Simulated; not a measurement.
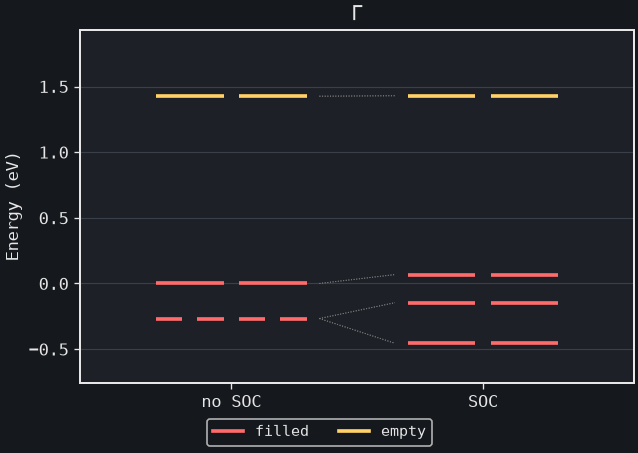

Levels at Γ, each bar one state with spin counted. Zero is the valence top without spin-orbit coupling, and the two sets are aligned on the mean of the six top valence states at Γ.

System: ZnSe (zincblende type before straining), space group R3m, 2 atoms in the primitive cell, relaxed with r2SCAN, then under +4 % epitaxial 111 strain; a = 4.166 Å, c = 9.583 Å (hexagonal axes). Run without spin-orbit coupling: r2SCAN, built-in PAW set, 8×8×8 k mesh, 500 eV cutoff, fixed occupations. Run with it: r2SCAN, built-in PAW set, 8×8×8 k mesh, 500 eV cutoff, Fermi-Dirac smearing of 0.02 eV. Neither carries moments.

What happens to the direct gaps?

Answer. The vertical gap goes from 1.43 to 1.36 eV at Γ.

And the smallest gap over all k points computed?

Answer. It narrows from 1.43 eV (valence top at Γ, conduction bottom at Γ) to 1.36 eV.

The PAW data sets were made with another functional. LDA, GGA and most meta-GGA functionals understate gaps.

Timing: of two timed runs behind this (inputs of 2 atoms), the shorter took 5.7 s of wall time and the longer 6 s, on 2 threads of AMD EPYC 7R13 (Zen 3), plus one NVIDIA H100 GPU for one of the runs. For example: r2SCAN single point, 6 s on 2 threads. The hosts were shared with other jobs. The program was a development build.
